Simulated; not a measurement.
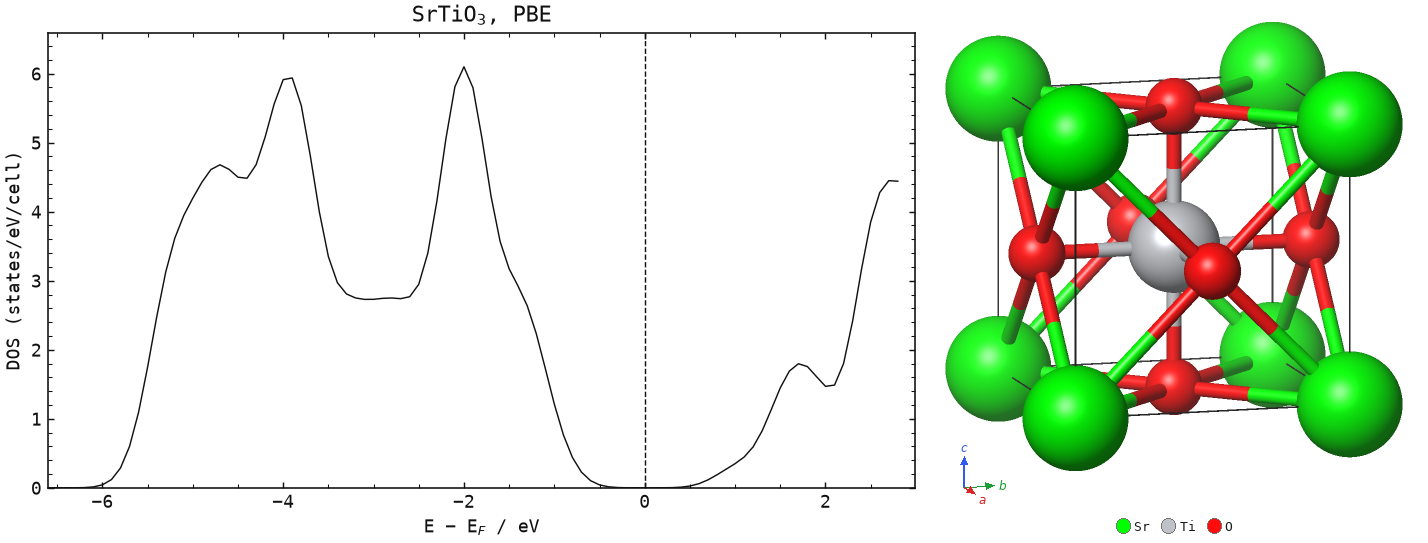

Density of states, beside the structure. Energies are counted from the Fermi level. The DOS curve is built from the levels of the k mesh with Gaussians 0.55 eV wide, which also blur the band edges; ripples of that width can come from the mesh.

System: cubic perovskite-type SrTiO3, space group Pm-3m, 5 atoms in the cell, relaxed with r2SCAN.

```xyz
5
Lattice="3.9069 0.0000 0.0000 0.0000 3.9069 0.0000 0.0000 0.0000 3.9069" Properties=species:S:1:pos:R:3 pbc="T T T"
Sr    0.0000    0.0000    0.0000
Ti    1.9534    1.9534    1.9534
O     1.9534    1.9534    0.0000
O     1.9534    0.0000    1.9534
O     0.0000    1.9534    1.9534
```

Method: PBE, built-in PAW set, no spin polarisation, no spin-orbit coupling, 6×6×6 k mesh, 420 eV cutoff.

### Metal or insulator, going by the density of states?

There is a gap; over the k points computed it is 1.88 eV (indirect; the smallest direct gap on the k mesh is 2.23 eV).

LDA, GGA and most meta-GGA functionals understate gaps. The cell is at 4 GPa in this functional. The cell was built by a generator and needn't be a form met in nature.

The PBE band structure behind this (5 atoms in its input) took 2.3 s (wall time) on 2 threads of AMD EPYC 7R13 (Zen 3). Launch command: `dft run input.yaml --threads 2 --pin off --max-ram 29491MiB --backend cpu --events-out ev --progress --plain --runs-dir out`. The host was shared, so the time is rough. The program was a development build.
